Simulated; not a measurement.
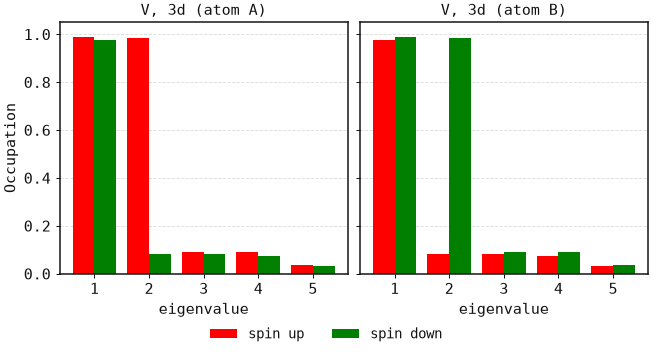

Eigenvalues of the local occupation matrix of the d shell, one panel for each unlike atom (Löwdin-orthogonalised atomic projectors).

The material is VSe, space group F-43m, 4 atoms in the cell, zincblende type.

Method: DFT r2SCAN+U, scalar-relativistic, plane waves, PAW, Ueff = 4 eV on V atom 1 d; Ueff = 4 eV on V atom 3 d, spin-polarised, 5×5×5 k mesh, Gaussian smearing of 0.05 eV.

Question: How many states of the shell are filled, counting eigenvalues over 0.6?

Answer: Counting eigenvalues over 0.6 as filled, V (atom A) has 3 filled d states (d³), 2 up and 1 down; the eigenvalues sum to 3.4; V (atom B) has 3 filled d states (d³), 1 up and 2 down; the eigenvalues sum to 3.4. The small eigenvalues come from mixing with neighbours' orbitals.

Start of the run: random orbitals: harmonics, low filling. Such runs often end in metastable states, so this need not be the lowest one. The shell occupations typed at the start changed during the run. The occupations of the open shells lower the symmetry of the state.

Run time: the run behind this (4 atoms in its input) took 3.8 min of wall time on 4 threads of Arm Neoverse N1, with a peak memory of 1.1 GiB. Command: `dft run input.yaml --threads 4 --pin off --max-ram 6144MiB --backend cpu --events-out ev --progress --plain --runs-dir out`. The host was shared, and the program was a development build.
